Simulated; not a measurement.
Consider HfO₂.

```cif
data_structure
_symmetry_space_group_name_H-M 'P 1'
_symmetry_Int_Tables_number 1
_cell_length_a 9.4274
_cell_length_b 9.4274
_cell_length_c 5.9292
_cell_angle_alpha 90.000
_cell_angle_beta 90.000
_cell_angle_gamma 90.000
_cell_volume 526.96
loop_
_atom_site_label
_atom_site_type_symbol
_atom_site_fract_x
_atom_site_fract_y
_atom_site_fract_z
_atom_site_occupancy
Hf1 Hf 0.50000 0.00000 0.25000 1
Hf2 Hf 0.00000 0.50000 0.75000 1
Hf3 Hf 0.00000 0.50000 0.25000 1
Hf4 Hf 0.50000 0.00000 0.75000 1
O1 O 0.50000 0.14016 0.00000 1
O2 O 0.00000 0.64016 0.50000 1
O3 O 0.14016 0.50000 0.00000 1
O4 O 0.64016 0.00000 0.50000 1
O5 O 0.35984 0.00000 0.50000 1
O6 O 0.85984 0.50000 0.00000 1
O7 O 0.00000 0.35984 0.50000 1
O8 O 0.50000 0.85984 0.00000 1
```

Space group I4/mmm; started from the random prototype, which need not be the ambient phase.

Theory: DFT PBE, scalar-relativistic, plane waves, PAW.

Question: What will maps of the valence pseudo-density and electron localisation function show?

Answer: Hf–O (1.99 Å): ρ at the midpoint is about 1 e/Å³; the ELF peaks at about 0.80 in the valence shell of O, 0.6 Å from its nucleus, and drops to about 0.20 between the two atoms (no shared electron pair shows on this line).
Hf–Hf (2.96 Å): ρ at the midpoint is about 0.29 e/Å³; the ELF is about 0.15 at the midpoint; no localised pair shows between them.

Question: Does the calculation make it a metal, or give it a gap?

Answer: It is gapped, with a Kohn–Sham gap of 3.9 eV on the k-point mesh, an upper bound to the gap of this method.

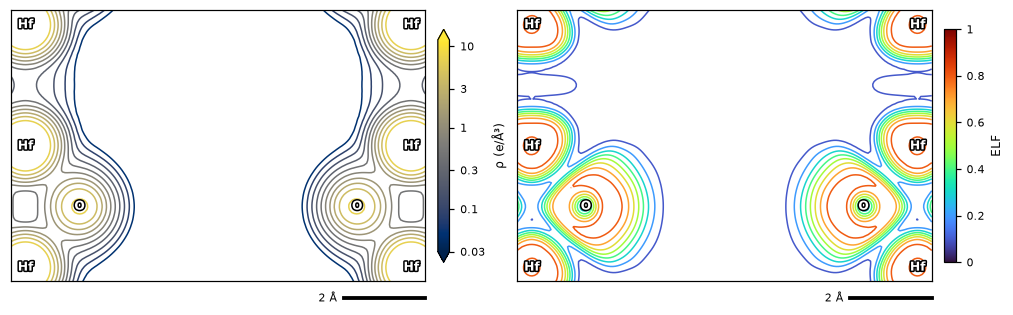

Computed valence pseudo-density and electron localisation function on the (010) plane of the conventional cell, in this order. 

In a PAW calculation such maps are meaningful between the atoms, not at the nuclei.

The PBE cell relaxation behind this (6 atoms in its input) took 22 s on one thread of Intel Xeon 6975P-C (Granite Rapids), with a peak memory of 0.66 GiB. Command: `dft run input.yaml --threads 1 --pin off --max-ram 2560MiB --backend cpu --events-out ev --progress --plain --runs-dir out`. The host was shared, so the time is rough. The program was a development build.
